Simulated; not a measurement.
## Geometry relaxation, with input and output: Al

The run: geometry relaxation of Al (2 atoms in the cell). Method and program: DFT, PBE, PAW with the program's default frozen-core files, scalar-relativistic, no spin polarisation.

Its volume is 0.88 times that of the source entry. It belongs to a series of runs on one base structure; here: shape and atoms relaxed at 0.88 of the volume. Figures and captions count atoms from 1; the log counts them from 0 in places.

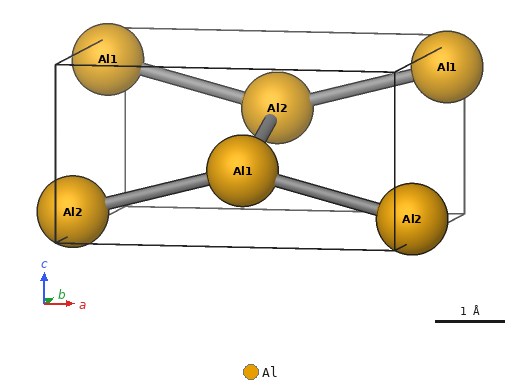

Fig. 1: The structure as given in the input (ball-and-stick view of the cell 2 times as large as that of the calculation, set on its symmetry axes, seen slightly off an axis; atoms are numbered from 1 in the order of the input).

Summary

- outcome: converged
- space group (tolerance 0.01 Å): I4₁/amd (141)
- electrons treated: 6
- free energy: −1074.3174 eV
- Fermi energy: 7.411 eV
- pressure: 10.29 GPa
- final volume: 33.78 Å³
- largest force (length of the vector) at the end: under 0.001 eV/Å
- final cell: a = 3.817 Å, b = 3.817 Å, c = 3.817 Å, α = 96.82°, β = 96.82°, γ = 139.67°
- hardware: 1 thread of Intel Xeon (Sapphire Rapids), 64 GiB of memory available, shared host
- wall time: 12 s
- peak memory: 0.45 GiB

Notes

The cell is under a pressure of 10.3 GPa at this level, so it is not at its volume of zero pressure.

The input
```yaml
crystal:
  lattice:
    - [-2.5352220805, 2.5352220805, 1.3141008181]
    - [2.5352220805, -2.5352220805, 1.3141008181]
    - [2.5352220805, 2.5352220805, -1.3141008181]
  atoms:
    - { symbol: Al, position: [-0.375, -0.125, -0.25] }
    - { symbol: Al, position: [0.375, 0.125, 0.25] }
kpoints:
  mp_grid: { grid: [16, 16, 16] }
scf:
  occupations: { method: fermi_dirac, width: 0.05 }
hamiltonian:
  xc: pbe
  pseudopotentials: { kind: paw }
output:
  forces: true
  stress: true
  write_density: true
  write_potential: true
  elf: true
  volumetric_format: npy
relax:
  f_tol: 0.005
  max_steps: 30
  cell: { stress_tol: 0.06, fix: [volume] }
```

Run as:
```bash
dft run input.yaml --threads 1 --pin off --max-ram 2048MiB --backend cpu --events-out ev --progress --plain --runs-dir out
```

What the program printed
```
Engine: dft, x86_64-unknown-linux-gnu
Pseudopotentials: kind: paw
Pseudopotential: Al, paw, valence charge 3, recommended cutoff 420 eV (normal), Al.paw
Functional definition: PBE
  parameter kappa = 0.804
  parameter beta = 0.06672455060314922
  exchange = pbe_x(kappa = kappa, mu = beta*pi^2/3)
  correlation = pbe_c(beta = beta)
Crystal: 2 atoms, lattice volume = 33.785 Å³
Basis set: ecut = 420 eV, 673 PW (Γ), exchange–correlation on 54×54×54 points (8 copies of the dense FFT grid, shifted against one another)
Bands: 7, of which v1, the nominal top of the filled ones, is band 3 counted from 1 (2 counted from 0)
Symmetry: 16 space group operations
Space group: I41/amd (ITA 141), of the structure as read, at distance tolerance 3.2e-5 Å
k-points: 349 of 4096
Non-local potential: Al, projectors of the file, l = 0: 2, l = 1: 2, l = 2: 1
PAW form: soft (Blöchl's): semilocal exchange-correlation on the pseudo side does not see the compensation charge
PAW one-centre angular grid: Al, 110 points (default); XC on 64 Gauss nodes
Initial density: superposition of atomic densities (neutral atoms: chi_scale 0, normalization atom), corrected by the library's trained network
Initial wavefunctions: pseudopotential atomic-orbital guess
Functional: x = pbe(κ = 0.804, μ = 0.2195149727645171), c = pbe(β = 0.06672455060314922)
SCF iter   1: F=—  HF=-1074.317438 eV  |F-HF|=—  |Δ(HF+E_count)|=         —  Δρ=1.49e-3  dr2=7.44e-4  ethr=1.77e-3  ⟨swp⟩=5.3  Hψ=20361  notcnv=0
preconditioner: auto → none  [metal: Δε(μ)=0.006 eV  Ē_g=8.785 eV  σ=0.050 eV  W_gap=0.03  n_scr=4 (ndim 8)  ℏωp=15.6 eV  f_vac=0.000  D(μ)=1.06/eV (n_scr^D=4)  sad-step TF]
SCF iter   2: F=—  HF=-1074.317436 eV  |F-HF|=—  |Δ(HF+E_count)|=   1.93e-6  Δρ=9.28e-4  dr2=3.00e-4  ethr=1.24e-5  ⟨swp⟩=1.3  Hψ=5370  notcnv=0
SCF iter   3: F=—  HF=-1074.317385 eV  |F-HF|=—  |Δ(HF+E_count)|=   5.10e-5  Δρ=3.99e-5  dr2=3.08e-7  ethr=5.00e-6  ⟨swp⟩=1.2  Hψ=2594  notcnv=0
SCF iter   4: F=—  HF=-1074.317385 eV  |F-HF|=—  |Δ(HF+E_count)|=   3.79e-8  Δρ=7.63e-6  dr2=2.25e-8  ethr=5.13e-9  ⟨swp⟩=2.1  Hψ=3506  notcnv=0
iter 5 did not close the SCF: its close was put off for the readings that it lacked (scf_convergence_deferred on its scf_iter line)
SCF iter   5: F=-1074.317385 eV  HF=-1074.317385 eV  |F-HF|=2.05e-12  |Δ(HF+E_count)|=   7.58e-9  Δρ=1.11e-6  dr2=2.87e-10  ethr=3.75e-10  ⟨swp⟩=1.9  Hψ=3289  notcnv=0
SCF iter   6: F=-1074.317385 eV  HF=-1074.317385 eV  |F-HF|=0.00e0  |Δ(HF+E_count)|=  2.27e-11  Δρ=6.29e-8  dr2=1.12e-12  ethr=4.78e-12  ⟨swp⟩=3.3  Hψ=9290  notcnv=0
SCF 1 converged in 6 iterations: F = -1074.317385 eV  dr2 = 1.12e-12
  greatest PAW one-centre occupation: 0.488 electrons in one spin orbital (limit 2), on the Al atom at site 1 (counted from 0), in its partial waves of l = 0
relax step   1: F+E_penalty+E_count = -1074.31738514 eV  Δ(F+E_penalty+E_count) = +0.000e0 eV  max|allowed force component| = 3.469e-18 eV/Å  Δτ_max = 0.0000 Å  P = +10.293 GPa  Ω = 33.785 Å³  fix = [volume]  reactions: volume +10.293 GPa  (6 SCF iters, accepted)
Initial density: handed on by an earlier stage of this run
Initial wavefunctions: those handed on with the density
iter 1 solved again at ethr=5.80e-8 eV; its pass at ethr=3.10e-3 eV (dr2=3.48e-6 eV) is discarded
SCF iter   1: F=—  HF=-1074.317417 eV  |F-HF|=—  |Δ(HF+E_count)|=         —  Δρ=9.18e-5  dr2=3.65e-6  ethr=5.80e-8  ⟨swp⟩=1.6  Hψ=21665  notcnv=0
preconditioner: auto → none  [metal: Δε(μ)=0.003 eV  Ē_g=8.784 eV  σ=0.050 eV  W_gap=0.01  n_scr=4 (ndim 8)  ℏωp=15.6 eV  f_vac=0.000  D(μ)=1.06/eV (n_scr^D=4)]
SCF iter   2: F=—  HF=-1074.317416 eV  |F-HF|=—  |Δ(HF+E_count)|=   1.12e-6  Δρ=3.39e-5  dr2=4.93e-7  ethr=5.80e-8  ⟨swp⟩=1.0  Hψ=2443  notcnv=0
SCF iter   3: F=-1074.317416 eV  HF=-1074.317416 eV  |F-HF|=1.26e-10  |Δ(HF+E_count)|=   1.54e-7  Δρ=1.66e-6  dr2=6.23e-10  ethr=1.36e-9  ⟨swp⟩=7.0  Hψ=9751  notcnv=0
SCF 2 converged in 3 iterations: F = -1074.317416 eV  dr2 = 6.23e-10
relax step   2: F+E_penalty+E_count = -1074.31741568 eV  Δ(F+E_penalty+E_count) = -3.054e-5 eV  max|allowed force component| = 4.337e-19 eV/Å  Δτ_max = 0.0000 Å  P = +10.292 GPa  Ω = 33.785 Å³  energy of the carried Pulay correction = +4.041e-7 eV  fix = [volume]  reactions: volume +10.292 GPa  (3 SCF iters, dr2 threshold 8.17e-8 eV, accepted)
iter 1 solved again at ethr=2.58e-8 eV; its pass at ethr=3.10e-3 eV (dr2=1.55e-6 eV) is discarded
SCF iter   1: F=—  HF=-1074.317422 eV  |F-HF|=—  |Δ(HF+E_count)|=         —  Δρ=6.12e-5  dr2=1.63e-6  ethr=2.58e-8  ⟨swp⟩=1.6  Hψ=21681  notcnv=0
preconditioner: auto → none  [metal: Δε(μ)=0.004 eV  Ē_g=8.784 eV  σ=0.050 eV  W_gap=0.02  n_scr=4 (ndim 8)  ℏωp=15.6 eV  f_vac=0.000  D(μ)=1.06/eV (n_scr^D=4)]
SCF iter   2: F=—  HF=-1074.317422 eV  |F-HF|=—  |Δ(HF+E_count)|=   5.50e-7  Δρ=2.27e-5  dr2=2.21e-7  ethr=2.58e-8  ⟨swp⟩=1.0  Hψ=2443  notcnv=0
SCF iter   3: F=-1074.317422 eV  HF=-1074.317422 eV  |F-HF|=7.80e-11  |Δ(HF+E_count)|=   6.77e-8  Δρ=1.24e-6  dr2=3.48e-10  ethr=2.20e-10  ⟨swp⟩=5.2  Hψ=10580  notcnv=0
SCF 3 converged in 3 iterations: F = -1074.317422 eV  dr2 = 3.48e-10
relax step   3: F+E_penalty+E_count = -1074.31742180 eV  Δ(F+E_penalty+E_count) = -6.115e-6 eV  max|allowed force component| = 4.337e-18 eV/Å  Δτ_max = 0.0000 Å  P = +10.292 GPa  Ω = 33.785 Å³  energy of the carried Pulay correction = +6.755e-7 eV  fix = [volume]  reactions: volume +10.292 GPa  (3 SCF iters, dr2 threshold 1.32e-8 eV, accepted)
Initial wavefunctions: pseudopotential atomic-orbital guess (no wavefunctions were taken with the density)
iter 1 solved again at ethr=5.34e-9 eV; its pass at ethr=3.10e-3 eV (dr2=3.20e-7 eV) is discarded
SCF iter   1: F=—  HF=-1074.317422 eV  |F-HF|=—  |Δ(HF+E_count)|=         —  Δρ=1.75e-6  dr2=4.16e-10  ethr=5.34e-9  ⟨swp⟩=3.1  Hψ=27950  notcnv=0
SCF iter   2: F=—  HF=-1074.317422 eV  |F-HF|=—  |Δ(HF+E_count)|=   8.78e-8  Δρ=8.70e-7  dr2=9.49e-11  ethr=6.93e-12  ⟨swp⟩=1.9  Hψ=2999  notcnv=0
SCF iter   3: F=-1074.317422 eV  HF=-1074.317422 eV  |F-HF|=2.27e-13  |Δ(HF+E_count)|=  1.52e-10  Δρ=4.07e-8  dr2=2.64e-13  ethr=1.00e-12  ⟨swp⟩=5.6  Hψ=11153  notcnv=0
SCF 4 converged in 3 iterations: F = -1074.317422 eV  dr2 = 2.64e-13
relax step   4: F+E_penalty+E_count = -1074.31742165 eV  Δ(F+E_penalty+E_count) = +1.490e-7 eV  max|allowed force component| = 3.469e-18 eV/Å  Δτ_max = 0.0000 Å  P = +10.292 GPa  Ω = 33.785 Å³  fix = [volume]  reactions: volume +10.292 GPa  stress off target by 1.54e-3 GPa on what of the cell is left free  SCF on the basis re-selected at this cell (its energy is not comparable with the rows above)  (3 SCF iters)
```

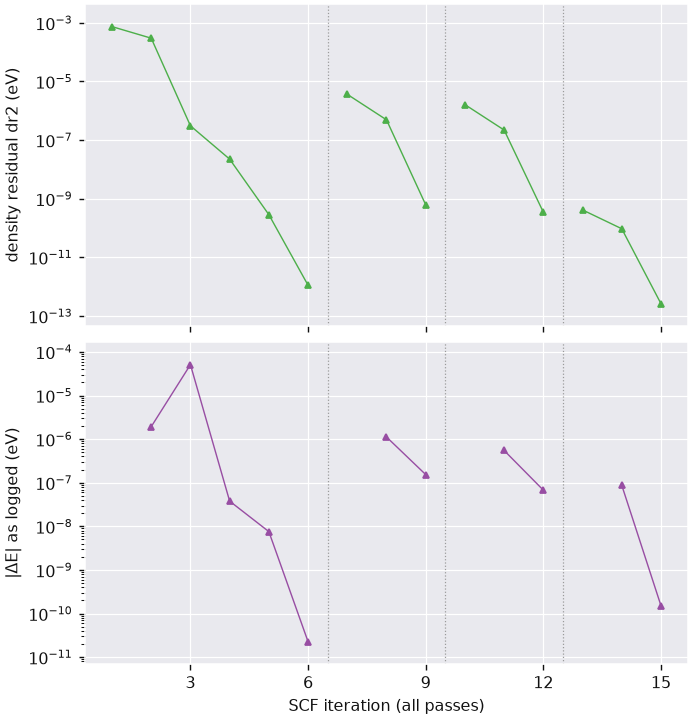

Fig. 2: Convergence of the self-consistent field: density residual dr2 and size of the energy change against the SCF iteration. The dotted lines part the SCF passes of the relaxation: geometry steps, rejected trials and re-solves on a re-selected basis. The passes take 6, 3, 3 and 3 iterations.

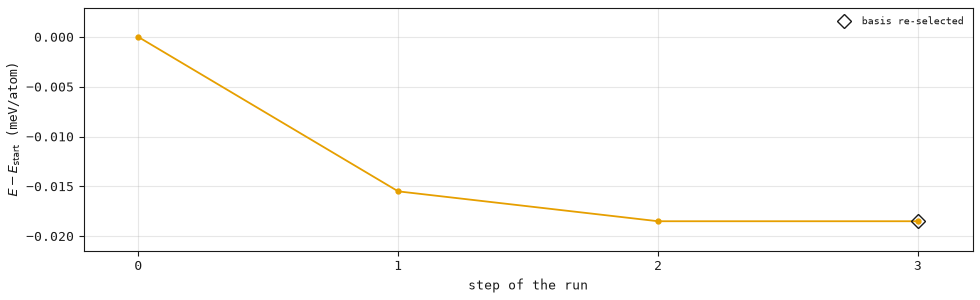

Fig. 3: Progress of the relaxation, step by step (the first geometry is step 0 here and step 1 in the log). The atoms keep their places relative to the cell (all moves are under 0.005 Å). The space group stays I4_1/amd (No. 141). The energy falls by next to nothing (0.0 meV per atom) in 2 geometry steps. All forces vanish by symmetry, so only the cell relaxes. Pressure: 10.29 GPa at the start and 10.29 GPa at the end. A last SCF at the same geometry on a re-selected plane-wave basis shifts the energy by next to nothing (0.0 meV per atom). (Atoms are counted from 1 in the order of the input.)

```
basis re-selected at this cell: Δ(F+E_penalty+E_count) = +1.490e-7 eV, ΔP = +0.000 GPa vs the last step (what re-selecting the basis moved, of the pressure what is left beyond the Pulay correction that the steps carried, after the strain that the cell walked since its last selection, with what the two solves' SCF thresholds leave and, on support functions, any second-order correction that the steps lacked; it is no measure of the basis error at this ecutwfc). This SCF's stress stands 1.54e-3 GPa from its target on what of the cell is left free (relax.cell.stress_tol is 6.00e-2 GPa) and its largest allowed force component is 3.47e-18 eV/Å (relax.f_tol is 5.00e-3 eV/Å): within both
SCF converged after 3 iterations
Free energy (F): -1074.317422 eV
Harris-Foulkes:  -1074.317422 eV  (|F-HF|=2.27e-13)
Internal energy: -1074.308888 eV  (E = F + TS)
E sigma→0 (E₀):  -1074.313155 eV
Entropy (-TS):   -0.008533 eV (-4.267 meV/atom)
Fermi energy:    7.410700 eV
--- Per-component energies (eV) ---
  E_band       = 19.443285
  E_kinetic    = 45.803715
  E_local      = 16.044837  (includes V_loc(G=0)·N_el)
  E_nonlocal   = 22.324258
  E_hartree    = 0.423366
  E_xc         = -79.455734
  E_vxc        = -57.815959  (∫ρ·V_xc dr)
  E_paw        = -935.150413  (= ΣΔE_a)
  E_vpaw       = -7.760293  (= ΣTr[D̂ρ^β])
  E_aug_tail   = -0.000005  (compensation charges beyond the density's cutoff)
  E_ewald      = -144.298913
  E_smearing   = -0.008533  (= −TS)
  E_closure    = 0.000000  (closes the sum)
  Σ components = -1074.317422   (vs F -1074.317422, Δ=0.00e0)
--- Forces (eV/Å), atoms counted from 1 ---
  atom   1  Al    -0.00000000    -0.00000000     0.00000000
  atom   2  Al    -0.00000000     0.00000000     0.00000000
  max |Σ_I F_I| component: 3.47e-18 eV/Å
--- Stress (GPa, compression-positive) ---
       10.290771       0.000000       0.000000
        0.000000      10.290771       0.000000
        0.000000      -0.000000      10.293085
  P = ⅓ Tr σ = 10.2915 GPa (102.915 kbar)
--- Band table (eV; the first three rows and the last of 349) ---
  k-point 0: bands = ["-3.3244", "6.9509", "6.9509", "8.0920", "9.2892", "16.0769", "18.0762"]
  k-point 1: bands = ["-3.2796", "6.2303", "6.9906", "8.4697", "9.7446", "15.5452", "17.2748"]
  k-point 2: bands = ["-3.1453", "5.1215", "7.1096", "8.7577", "10.9004", "14.5836", "16.3396"]
  k-point 348: bands = ["2.0032", "2.0032", "2.6003", "2.6003", "16.2931", "16.2931", "22.6277"]
--- Relaxed structure (3 steps of the walk, 3 accepted, 1 SCFs on fresh bases) ---
  F+E_penalty+E_count = -1074.31742165 eV   max|allowed force component| = 3.469e-18 eV/Å   (the final SCF, on the basis selected at the relaxed cell)
  cell:  # Å, volume = 33.7847 Å³
    - [-2.5336285330982884, 2.5336285330982884, 1.3157543679099337]
    - [2.5336285330982884, -2.5336285330982884, 1.3157543679099337]
    - [2.5336285330982884, 2.5336285330982884, -1.3157543679099337]
  atoms:
    - { symbol: Al, position: [-0.375, -0.12500000000000003, -0.25] }
    - { symbol: Al, position: [0.375, 0.12500000000000003, 0.25] }
```

File v_z.tsv
```
# z_ang	v_es[eV]	v_tot[eV]
# format = dft-planar-average/11
# xc	pbe
# density_cutoff_ev	1680
# datasets	Al=:simpson_from_first_knot:soft
# lattice	-2.533628533	2.533628533	1.315754368
# lattice	2.533628533	-2.533628533	1.315754368
# lattice	2.533628533	2.533628533	-1.315754368
# sites	2
# site	13	-0.000000000	-1.266814267	-0.328938592
# site	13	0.000000000	1.266814267	0.328938592
0.000000	4.382642e0	-5.259816e0
0.141372	4.103278e0	-5.492964e0
0.282743	3.512554e0	-6.072883e0
0.424115	3.023279e0	-6.729480e0
0.565487	2.789042e0	-7.221428e0
0.706858	2.727997e0	-7.484162e0
0.848230	2.723740e0	-7.599264e0
0.989602	2.724235e0	-7.621530e0
1.130973	2.723723e0	-7.554698e0
1.272345	2.745188e0	-7.377670e0
1.413717	2.876456e0	-7.005131e0
1.555088	3.237789e0	-6.409520e0
1.696460	3.818010e0	-5.754934e0
1.837832	4.308001e0	-5.320194e0
1.979203	4.308001e0	-5.320194e0
2.120575	3.818010e0	-5.754934e0
2.261947	3.237789e0	-6.409520e0
2.403318	2.876456e0	-7.005131e0
2.544690	2.745188e0	-7.377670e0
2.686062	2.723723e0	-7.554698e0
2.827433	2.724235e0	-7.621530e0
2.968805	2.723740e0	-7.599264e0
3.110177	2.727997e0	-7.484162e0
3.251548	2.789042e0	-7.221428e0
3.392920	3.023279e0	-6.729480e0
3.534292	3.512554e0	-6.072883e0
3.675663	4.103278e0	-5.492964e0
```

Trajectory as extended XYZ (Å, eV, eV/Å), 4 frames, from step=1 to step=4
```
2
Lattice="-2.5352 2.5352 1.3141 2.5352 -2.5352 1.3141 2.5352 2.5352 -1.3141" Properties=species:S:1:pos:R:3:forces:R:3 step=1 energy=-1074.31739 pressure_GPa=10.29
Al    0.0000   -1.2676   -0.3285    0.0000   0.0000   0.0000
Al    0.0000    1.2676    0.3285    0.0000   0.0000   0.0000
2
Lattice="-2.5343 2.5343 1.3151 2.5343 -2.5343 1.3151 2.5343 2.5343 -1.3151" Properties=species:S:1:pos:R:3:forces:R:3 step=2 energy=-1074.31742 pressure_GPa=10.29
Al    0.0000   -1.2671   -0.3288    0.0000   0.0000   0.0000
Al    0.0000    1.2671    0.3288    0.0000   0.0000   0.0000
2
Lattice="-2.5336 2.5336 1.3158 2.5336 -2.5336 1.3158 2.5336 2.5336 -1.3158" Properties=species:S:1:pos:R:3:forces:R:3 step=3 energy=-1074.31742 pressure_GPa=10.29
Al    0.0000   -1.2668   -0.3289    0.0000   0.0000   0.0000
Al    0.0000    1.2668    0.3289    0.0000   0.0000   0.0000
2
Lattice="-2.5336 2.5336 1.3158 2.5336 -2.5336 1.3158 2.5336 2.5336 -1.3158" Properties=species:S:1:pos:R:3:forces:R:3 step=4 energy=-1074.31742 pressure_GPa=10.29
Al    0.0000   -1.2668   -0.3289    0.0000   0.0000   0.0000
Al    0.0000    1.2668    0.3289    0.0000   0.0000   0.0000
```

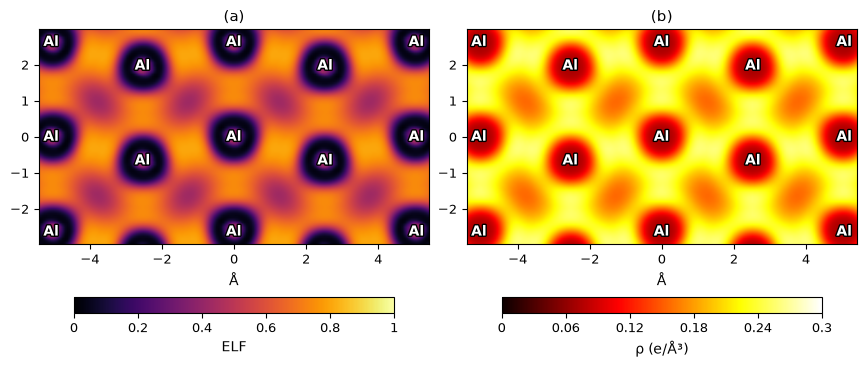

Fig. 4: (a) electron localisation function; (b) valence charge density (pseudo) on the (010) plane of the conventional cell. The section cuts through Al sites. Away from the nuclei the density in this plane falls to 0.16 e/Å³ at its lowest. The plotted fields are those of the smooth pseudo-waves, so they aren't physical inside the PAW spheres.

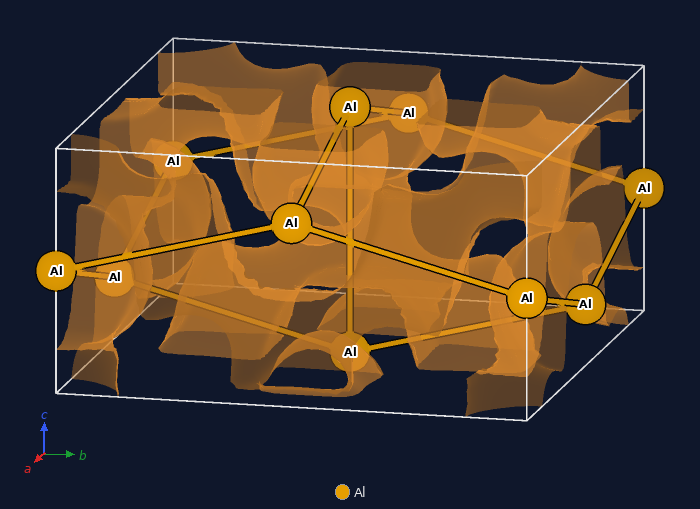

Fig. 5: Isosurface of the ELF at 0.6 (orange), seen slightly off an axis. Only the valence region is drawn (cores and ρ < 0.01 e/Å³ removed). Sticks mark near contacts. The outline is the cell set on symmetry axes. Values along some short contacts: Al–Al (2.62 Å): the ELF peaks at about 0.80 between the atoms, as expected for localised, shared-pair bonding.
